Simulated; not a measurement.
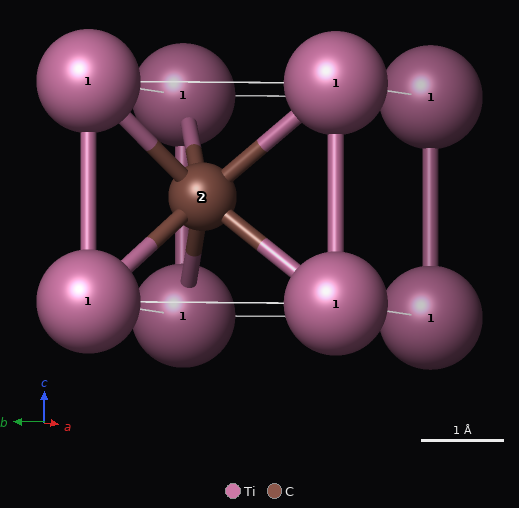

**Figure 1.** The input geometry (ball-and-stick view of the cell of the calculation, seen at an oblique angle; atoms are numbered from 1 in the order of the input).

# Run report: TiC, single-point calculation

System: TiC (2 atoms in the cell).
Method: DFT, PBE, all-electron LAPW, scalar-relativistic, no spin polarisation.

It belongs to a series of runs on one base structure; here: methfessel_paxton smearing of 0.2 eV. Figures and captions count atoms from 1; the log counts them from 0 in places.

### Input file
```yaml
crystal:
  lattice:
    - [3.0452841791, 0.0, 0.0]
    - [-1.5226420896, 2.6372934609, 0.0]
    - [0.0, 0.0, 2.6939039114]
  atoms:
    - { symbol: Ti, position: [0.0, 0.0, 0.0] }
    - { symbol: C, position: [0.3333333333, 0.6666666667, 0.5] }
kpoints:
  mp_grid: { grid: [16, 16, 14] }
scf:
  occupations: { method: methfessel_paxton, width: 0.2 }
hamiltonian:
  xc: pbe
  pseudopotentials: { kind: all_electron, lapw: { basis_error: 0.0005 } }
output:
  forces: true
  stress: true
  eigenvalues: true
```

Hardware: 1 thread of Arm Neoverse V1, 24 GiB of memory available, shared host.

Run as:
```bash
dft run input.yaml --threads 1 --pin off --max-ram 2048MiB --backend cpu --events-out ev --progress --plain --runs-dir out
```

### What the program printed
```
LAPW: plane waves up to 9.214 Å⁻¹, error target 5.0e-4 eV per atom; small_component_spin mean_spin; C in spheres of 0.966 Å, 6 of its electrons in bands, Dirac shells []; Ti in spheres of 1.249 Å, 18 of its electrons in bands, Dirac shells [] (how accurate: hamiltonian.pseudopotentials.lapw.basis_error, Limitations)
Engine: dft, aarch64-unknown-linux-gnu
Pseudopotentials: kind: all_electron
Pseudopotential: Ti, LAPW, valence charge 18, lapw/all_electron/scalar/gaussian/Ti, Koelling and Harmon's equation, gaussian nucleus
Pseudopotential: C, LAPW, valence charge 6, lapw/all_electron/scalar/gaussian/C, Koelling and Harmon's equation, gaussian nucleus
Functional definition: PBE
  parameter kappa = 0.804
  parameter beta = 0.06672455060314922
  exchange = pbe_x(kappa = kappa, mu = beta*pi^2/3)
  correlation = pbe_c(beta = beta)
Crystal: 2 atoms, lattice volume = 21.636 Å³
Basis set: ecut = 323.4437318053744 eV, 277 PW (Γ), exchange–correlation at level 2
Bands: 16, of which v1, the nominal top of the filled ones, is band 12 counted from 1 (11 counted from 0)
Symmetry: 12 space group operations
Space group: P-6m2 (ITA 187), of the structure as read, at distance tolerance 2.8e-5 Å
k-points: 240 of 3584 (time reversal used)
Non-local potential: Ti, projectors of the file, none
Non-local potential: C, projectors of the file, none
Initial density: superposition of atomic densities (chi_scale 0.1, normalization cell, long waves kept (reshape's long-wave potential 0.00 eV rms))
Initial wavefunctions: plane waves of lowest kinetic energy (no species holds an atomic orbital)
Functional: x = pbe(κ = 0.804, μ = 0.2195149727645171), c = pbe(β = 0.06672455060314922)
iter 1 solved again at ethr=3.06e-2 eV; its pass at ethr=1.00e-1 eV (dr2=7.35e0 eV) is discarded
SCF iter   1: F=—  HF=-24272.917827 eV  |F-HF|=—  |Δ(HF+E_count)|=         —  Δρ=1.56e-1  dr2=7.34e0  ethr=3.06e-2  ⟨swp⟩=2.0  Hψ=24990  notcnv=0
preconditioner: auto → none  [metal: Δε(μ)=0.025 eV  Ē_g=9.026 eV  σ=0.200 eV  W_gap=0.10  n_scr=8 (ndim 8)  ℏωp=22.6 eV  f_vac=0.000  D(μ)=0.13/eV (n_scr^D=0)  sad-step TF]
SCF iter   2: F=—  HF=-24271.477926 eV  |F-HF|=—  |Δ(HF+E_count)|=    1.44e0  S|Δr|=    0.00e0  Δρ=7.87e-2  dr2=1.52e0  ethr=3.06e-2  ⟨swp⟩=3.0  Hψ=11944  notcnv=0
iter 3 solved again at ethr=5.54e-4 eV; its pass at ethr=6.33e-3 eV (dr2=1.33e-1 eV) is discarded
SCF iter   3: F=—  HF=-24270.519864 eV  |F-HF|=—  |Δ(HF+E_count)|=   9.58e-1  S|Δr|=    0.00e0  Δρ=2.16e-2  dr2=1.33e-1  ethr=5.54e-4  ⟨swp⟩=2.0  Hψ=19077  notcnv=0
SCF iter   4: F=—  HF=-24270.515120 eV  |F-HF|=—  |Δ(HF+E_count)|=         —  Δρ=9.76e-3  dr2=2.19e-2  ethr=5.53e-4  ⟨swp⟩=2.0  Hψ=10650  notcnv=0
the basis was enlarged: its passes take 357.3 KiB over the memory plan, 1 of 1 planned eigensolver slots
SCF iter   5: F=—  HF=-24270.499982 eV  |F-HF|=—  |Δ(HF+E_count)|=   1.51e-2  S|Δr|=    0.00e0  Δρ=1.07e-3  dr2=2.20e-4  ethr=9.12e-5  ⟨swp⟩=2.1  Hψ=11156  notcnv=0
SCF iter   6: F=—  HF=-24270.499910 eV  |F-HF|=—  |Δ(HF+E_count)|=   7.19e-5  S|Δr|=    0.00e0  Δρ=2.21e-4  dr2=7.53e-6  ethr=9.15e-7  ⟨swp⟩=3.0  Hψ=11916  notcnv=0
SCF iter   7: F=—  HF=-24270.499912 eV  |F-HF|=—  |Δ(HF+E_count)|=   1.87e-6  S|Δr|=    0.00e0  Δρ=3.81e-5  dr2=3.00e-7  ethr=3.14e-8  ⟨swp⟩=2.9  Hψ=11652  notcnv=0
SCF iter   8: F=-24270.499912 eV  HF=-24270.499912 eV  |F-HF|=4.21e-8  |Δ(HF+E_count)|=   1.62e-7  S|Δr|=    0.00e0  Δρ=8.16e-6  dr2=1.81e-8  ethr=1.25e-9  ⟨swp⟩=2.5  Hψ=11278  notcnv=0
SCF 1 converged in 8 iterations: F = -24270.499912 eV  dr2 = 1.81e-8
SCF converged after 8 iterations
Stability not checked: this state was not tested for a lower state beside it, because cold or Methfessel-Paxton smearing, or corrected tetrahedra, fill the levels in a way that the test cannot read (fill_not_monotonic; see scf.lower_state_search)
Free energy (F): -24270.499912 eV
Harris-Foulkes:  -24270.499912 eV  (|F-HF|=4.21e-8)
Internal energy: -24270.501971 eV  (E = F + TS)
E sigma→0 (E₀):  -24270.500427 eV
Entropy (-TS):   0.002059 eV (1.030 meV/atom)
Fermi energy:    13.978789 eV
Step filling:    the computed levels leave a gap of 0.0140 eV = 0.1 smearing widths at the electron count; against every level under it full and every level over it empty, smearing changes F+E_penalty+E_count by +0.381 meV and its σ→0 estimate by -0.134 meV
--- Per-component energies (eV) ---
  E_band       = -3163.405559
  E_kinetic    = 24490.973018
  E_xc         = -1295.130250
  E_electrostatic = -47466.344739  (all electrons and nuclei)
  E_smearing   = 0.002059  (= −TS)
  E_closure    = 0.000000  (closes the sum)
  E_atoms      = -24254.253874  (free atoms, spherical and without spin; not in F)
  Σ components = -24270.499912   (vs F -24270.499912, Δ=0.00e0)
  Basis errors (estimates in eV, not in F): energy 1.5e-4 per atom: plane waves 1.3e-4 (7.3e-5 summed), levels above the bands 7.3e-250, relativity 9.9e-9, radial functions 2.2e-5, core shells 1.3e-7; eigenvalues (radial functions only) 9.0e-7; not estimated: angular momenta, meshes, grids; target (lapw.basis_error) 5.0e-4; muffin-tin radii C 0.966 Å, Ti 1.249 Å
--- Forces (eV/Å), atoms counted from 1 ---
  atom   1  Ti     0.00000000    -0.00000000     0.00000000
  atom   2  C      0.00000000     0.00000000     0.00000000
  max |Σ_I F_I| component: 0.00e0 eV/Å
--- Stress (GPa, compression-positive) ---
       -0.226084      -0.000000       0.000000
        0.000000      -0.226084       0.000000
        0.000000       0.000000       0.344572
  P = ⅓ Tr σ = -0.0359 GPa (-0.359 kbar)
--- Band table (eV; the first three rows and the last of 240) ---
  k-point 0: bands = ["-424.0982", "-424.0982", "-423.9854", "-250.4758", "-42.5168", "-18.6830", "-18.6830", "-18.2327", "1.9964", "12.3891", "12.3891", "13.0320", "16.3174", "17.3415", "17.3415", "19.6776"]
  k-point 1: bands = ["-424.0982", "-424.0982", "-423.9854", "-250.4758", "-42.5119", "-18.6791", "-18.6791", "-18.2723", "2.0980", "12.4439", "12.4439", "12.9353", "16.2621", "17.1048", "17.1048", "19.7771"]
  k-point 2: bands = ["-424.0982", "-424.0982", "-423.9854", "-250.4758", "-42.4981", "-18.6681", "-18.6681", "-18.3821", "2.3953", "12.5477", "12.6016", "12.6016", "16.2795", "16.5725", "16.5725", "19.9032"]
  k-point 239: bands = ["-424.0982", "-424.0982", "-423.9854", "-250.4758", "-42.3613", "-18.8865", "-18.8730", "-18.8177", "5.4130", "9.5792", "10.2504", "13.5443", "15.0959", "18.0958", "18.7754", "19.1855"]
```

### Summary

```tsv
quantity	value
outcome	converged
space group (tolerance 0.01 Å)	P-6m2 (187)
electrons in bands	24
free energy	−24270.4999 eV
Fermi energy	13.979 eV
pressure	−0.04 GPa
largest force (length of the vector)	under 0.001 eV/Å
wall time	53 s
peak memory	0.49 GiB
```
